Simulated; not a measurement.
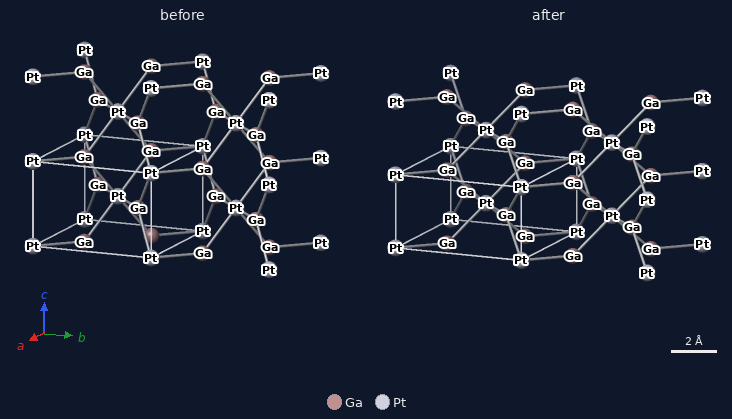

The structure of crystalline Ga2Pt (a generated structure, set up in P4_2/mnm) before (left) and after (right) a relaxation, at one scale.

Style: ball-and-stick. Shown: the cell of the calculation, repeated 1 × 2 × 2 with one cell outlined, slightly off an axis.

All numbers below come from DFT PBE, scalar-relativistic, plane waves, PAW.

Input file:
```yaml
crystal:
  lattice:
    - [5.7845362087, 0.0, 0.0]
    - [0.0, 5.7845362087, 0.0]
    - [0.0, 0.0, 3.9009850867]
  atoms:
    - { symbol: Ga, position: [0.1973041814, 0.1973041814, 0.5] }
    - { symbol: Ga, position: [0.8026958186, 0.8026958186, 0.5] }
    - { symbol: Ga, position: [0.3026958186, 0.6973041814, 0.0] }
    - { symbol: Ga, position: [0.6973041814, 0.3026958186, 0.0] }
    - { symbol: Pt, position: [0.0, 0.0, 0.0] }
    - { symbol: Pt, position: [0.5, 0.5, 0.5] }
basis:
  ecutwfc: 420
kpoints:
  mp_grid: { grid: [8, 8, 10] }
hamiltonian:
  xc: pbe
scf:
  occupations: { method: gaussian, width: 0.1 }
output:
  forces: true
  stress: true
  eigenvalues: true
  write_density: true
  write_potential: true
  elf: true
  volumetric_format: npy
relax:
  adjacent_minimum: "off"
  f_tol: 0.01
  max_steps: 80
  cell: { stress_tol: 0.05 }
```

Launched with:
```bash
dft run input.yaml --threads 1 --pin off --max-ram 2560MiB --backend cpu --events-out ev --progress --plain --runs-dir out
```

Q: Describe what moved and what it gained.

A: The largest moves relative to the cell, 0.16 Å, are those of Ga1, Ga2, Ga3 and Ga4. Ga2 goes along [−1 −1 0]. Pt stays in place. The volume changes by −1.9 %, with a = b 5.785 → 6.164 Å (+6.6 %), c 3.901 → 3.369 Å (−13.6 %). Near-neighbour distances that change, for instance: Ga1–Pt5 2.532 → 2.524 Å. Bond angles that change, for instance: Pt5–Ga2–Pt5 100.8° → 83.7°, Ga3–Pt6–Ga4 79.2° → 96.3°, Ga3–Pt6–Ga3 100.8° → 83.7°. The space group stays P4_2/mnm (No. 136). The energy falls by 25.6 meV per atom in 5 accepted moves (7 points after the start). The largest force component goes from 0.021 to 0.00094 eV/Å. The pressure goes from −0.18 to 0.02 GPa. The line search rejected the trial step at point 4 of the run, counted from 0. At 1 point the geometry stayed and the basis and grid were re-selected for the new cell (energy shift of 0.1 meV per atom at most each time). Cost: 6 min on 1 thread of Intel(R) Xeon(R) Platinum 8375C CPU @ 2.90GHz (Ice Lake) (shared host), peak memory 0.77 GiB.
